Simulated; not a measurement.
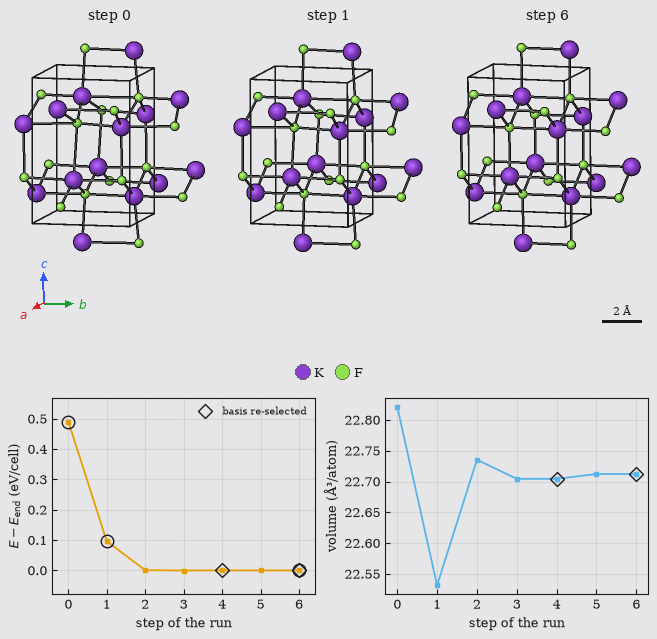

Frames of a relaxation of a crystal of KF (built on the wurtzite type), marked on the history of the run. Style: ball-and-stick. Shown: the cell of the calculation, reduced to other axes, slightly off an axis. Lengths and directions refer to the drawn axes.

Case: shaken.

The calculation used DFT, PBEsol, plane waves, PAW. (plane-wave cutoff 420 eV; k-point mesh 4 × 4 × 4; occupations fermi dirac; smearing width 0.05 eV; no spin polarisation; cell and atoms relaxed; force threshold 0.01 eV/Å; at most 120 steps)

### Describe the path.

Over 4 accepted moves (6 points after the start) the energy falls by 0.491 eV per cell of the calculation. Largest force component: 0.92 eV/Å at the start, 0.00013 eV/Å at the end. Pressure: 1.57 GPa at the start and 0.00 GPa at the end. At 2 points the geometry stayed and the basis and grid were re-selected for the new cell (energy shift of 0.3 meV per cell of the calculation at most each time). The atom that moves furthest relative to the cell is an F atom (0.30 Å along [1 −2 −2]). By element the largest moves are F 0.30 Å, K 0.22 Å. The volume changes by −0.5 %, with a 4.431 → 4.463 Å (+0.7 %), b 5.351 → 5.261 Å (−1.7 %), c 7.702 → 7.738 Å (+0.5 %), α 88.9° → 90.0°, β 89.8° → 90.0°, γ 88.9° → 90.0°. Among the contacts that change: F–K 3.014 → 2.578 Å, F–K 3.061 → 2.630 Å, F–K 2.299 → 2.630 Å, F–K 2.945 → 2.630 Å. Among the angles between lasting bonds that change: F–K–F 102.0° → 90.0°, K–F–K 101.5° → 90.1°, F–K–F 109.5° → 120.1°. The space group (tolerance 0.01 Å) goes from P1 (No. 1) to P6_3/mmc (No. 194). Energy changes below include the shifts from bases selected anew. From step 0 to 1: a K atom moves most (0.19 Å), volume −1.3 %, energy −0.395 eV per cell of the calculation. From step 1 to 6: an F atom moves most (0.15 Å), volume +0.8 %, energy −96.2 meV per cell of the calculation.

The PBEsol relaxation behind this (8 atoms in its input) took 86 s (wall time) on 2 threads of Intel Xeon at 2.7 GHz, with a peak memory of 0.53 GiB. Launch command: `dft run input.yaml --threads 2 --pin off --max-ram 2211MiB --backend cpu --events-out ev --progress --plain --runs-dir out`. The host was shared, so the time is rough. The program was a development build.
